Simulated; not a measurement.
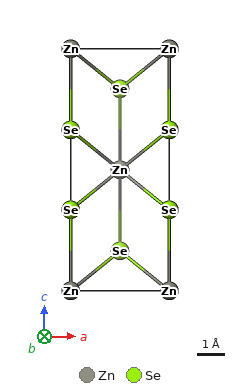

Crystalline ZnSe2 (built on the MoSi2 (C11b)_139 type) (coarse preliminary run), before the relaxation. A ball-and-stick model of the conventional cell (2 times the calculation's cell), seen along the b axis. Lengths and directions refer to the drawn axes.

Case: MoSi2 (C11b) type (I4/mmm, No. 139).

These are results of DFT r2SCAN, scalar-relativistic, plane waves, PAW, not measurements.

Input file:
```yaml
crystal:
  lattice:
    - [-1.8649739308, 1.8649739308, 4.575014174]
    - [1.8649739308, -1.8649739308, 4.575014174]
    - [1.8649739308, 1.8649739308, -4.575014174]
  atoms:
    - { symbol: Zn, position: [0.0, 0.0, 0.0] }
    - { symbol: Se, position: [0.665, 0.665, 0.0] }
    - { symbol: Se, position: [0.335, 0.335, 0.0] }
basis:
  ecutwfc: 500
kpoints:
  mp_grid: { grid: [6, 6, 6] }
hamiltonian:
  xc: r2scan
scf:
  occupations: { method: gaussian, width: 0.1 }
  lower_state_search: "off"
output:
  forces: true
  stress: true
  eigenvalues: true
relax:
  adjacent_minimum: "off"
  f_tol: 0.04
  max_steps: 70
  cell: { stress_tol: 0.4 }
```

Launched with:
```bash
dft run input.yaml --threads 1 --pin off --max-ram 3072MiB --backend cpu --events-out ev --progress --plain --runs-dir out
```

Q: Predict the outcome.

A: The energy falls by 295 meV per atom in 7 accepted moves (9 points after the start). Largest force component: 1.2 eV/Å at the start, 0.00062 eV/Å at the end. Pressure: −5.70 GPa at the start and −0.01 GPa at the end. The line search rejected the trial step at point 2 of the run, counted from 0. At 1 point the geometry stayed and the basis and grid were re-selected for the new cell (energy shift of 0.2 meV per atom at most each time). The largest moves relative to the cell, 0.44 Å, are those of Se2 and Se3. Se2 goes along −c. Zn stays in place. Cell: a = b 3.730 → 3.591 Å (−3.7 %), c 9.150 → 10.049 Å (+9.8 %). Volume +1.8 %. Near-neighbour distances that change, for instance: Zn1–Se2 3.065 → 3.809 Å, Se2–Se3 3.020 → 2.431 Å, Se2–Se3 (another image) 3.062 → 3.630 Å, Zn1–Se2 (another image) 3.039 → 2.815 Å. The space group stays I4/mmm (No. 139). The run took 100 s on 1 thread of Arm Neoverse V2 (shared host), peak memory 0.53 GiB.

The structure at the end:

```
CELL_PARAMETERS angstrom
-1.79556 1.79556 5.02472
1.79556 -1.79556 5.02472
1.79556 1.79556 -5.02472
ATOMIC_POSITIONS crystal
Zn 0.00000 0.00000 0.00000
Se 0.62094 0.62094 0.00000
Se 0.37906 0.37906 0.00000
```

The end point in the same view:

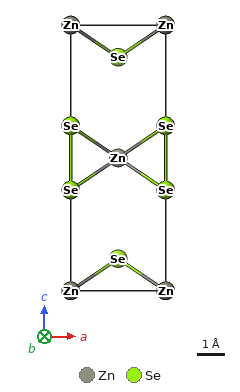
